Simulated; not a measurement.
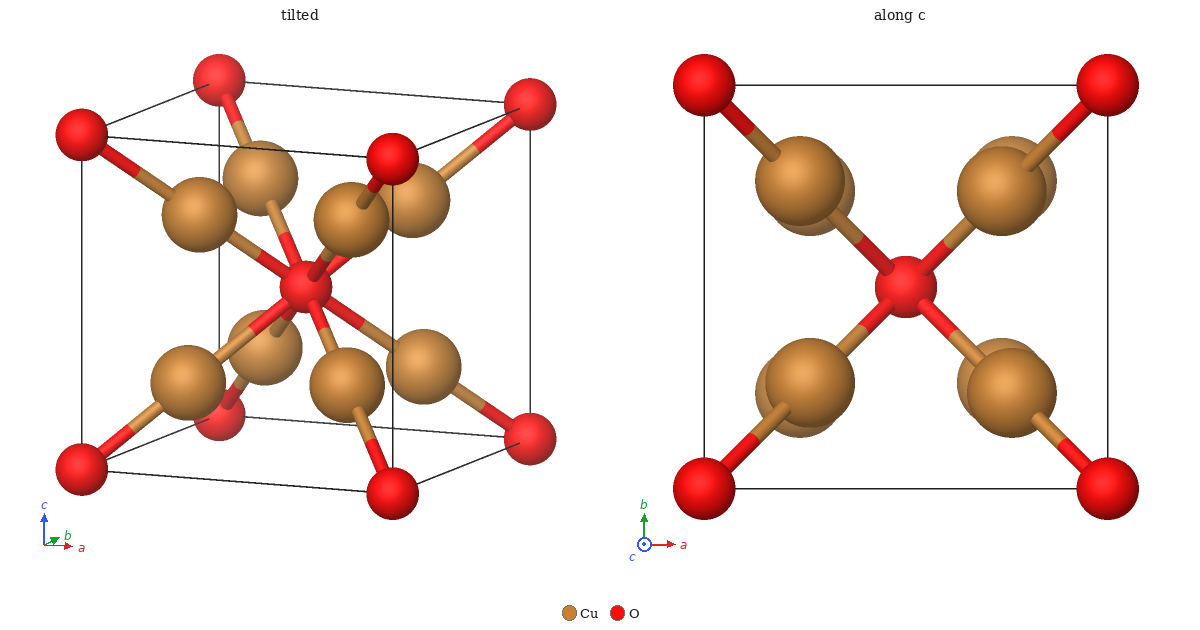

Ball-and-stick representation of a periodic structure, projected slightly off an axis and along the c axis. The frame is the conventional unit cell; atoms at its boundary are shown with their periodic copies. Cell: a = 5.06 Å, b = 5.06 Å, c = 5.06 Å, α = 90.00°, β = 90.00°, γ = 90.00°.

It goes back to a structure type filled with these elements by a generator (whether the compound takes this form wasn't checked). Earlier steps of the study may have refined or changed the cell and positions. It went into a calculation with the program.

Question: What can be read from this drawing?

Answer: Chemical formula Cu$_{4}$O. Symmetry: I-43m (No. 217), body-centred cubic lattice. Cell content 8 Cu, 2 O; Z = 2. Cu is linked to two O in a nearly linear arrangement at about 2.1 to 2.3 Å. The O atoms are each bonded to eight Cu in a distorted cubic arrangement at about 2.1 to 2.3 Å. Some metal-metal contacts may not be counted. The bonds build a three-dimensional framework.

Calculation details: DFT PBE, scalar-relativistic, plane waves, PAW; an energy cutoff of 420 eV, k-points about 0.18 Å⁻¹ apart, Gaussian smearing of 0.1 eV, no spin polarisation.

Question: Is it conducting or gapped at this level?

Answer: No gap: in this calculation bands cross the Fermi level.

Question: State the Bader charges by element.

Answer: Cu +0.25 e; O -1.00 e.

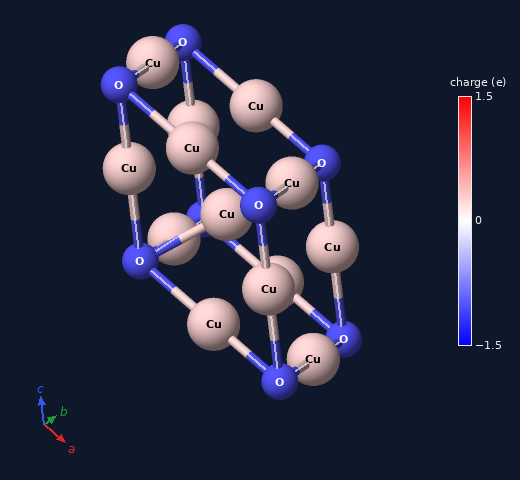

The atoms coloured by those charges. The run's cell of 5 atoms is drawn, so axes and origin can differ from the first picture.

Question: Has the structure come to rest?

Answer: Yes. All forces vanish to within 0.01 eV/Å. The pressure is 0.0 GPa, close to zero.

A run of the PBE single point behind this (5 atoms in its input) took 76 s (wall time) on one thread of Intel Xeon 6975P-C (Granite Rapids), with a peak memory of 0.51 GiB. The command was `dft run input.yaml --threads 1 --pin off --max-ram 2560MiB --backend cpu --events-out ev --progress --plain --runs-dir out`. The host was shared, so the time is rough. The program was a development build.
